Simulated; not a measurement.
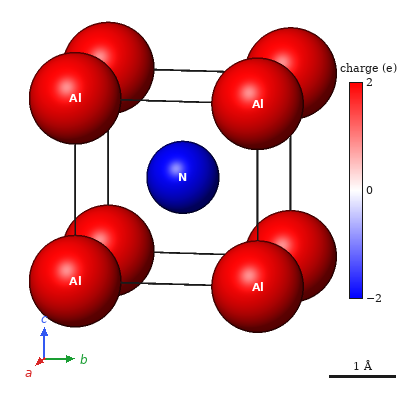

An orthographic spheres-only view of the structure, slightly off an axis. The wireframe shows the simulation cell. The atoms of this AlN cell are coloured by their Bader charge.

Results below were computed with DFT, PAW plane waves, PBE; the settings were a 420 eV plane-wave basis, a 12×12×12 sampling of the Brillouin zone, Fermi-Dirac smearing of 0.1 eV, no spin polarisation. The pressure of the cell is -28 GPa.

**Which element is the most positive, and which the most negative?**

Most positive: Al; most negative: N. Charges: about Al +2.0 e; N -2.0 e.

The model is a generated cell, made by putting these elements into a known structure type (the compound may or may not exist in this form); its atoms and cell weren't optimised. A calculation with the program used it as input.

At this level of theory the cell isn't at rest (stretched, at -28 GPa), so its distances can differ from those at equilibrium, the more so the softer the solid.

Time and hardware: the run behind this (2 atoms in its input) took 12 s of wall time on one thread (processor not recorded). The program was a development build.
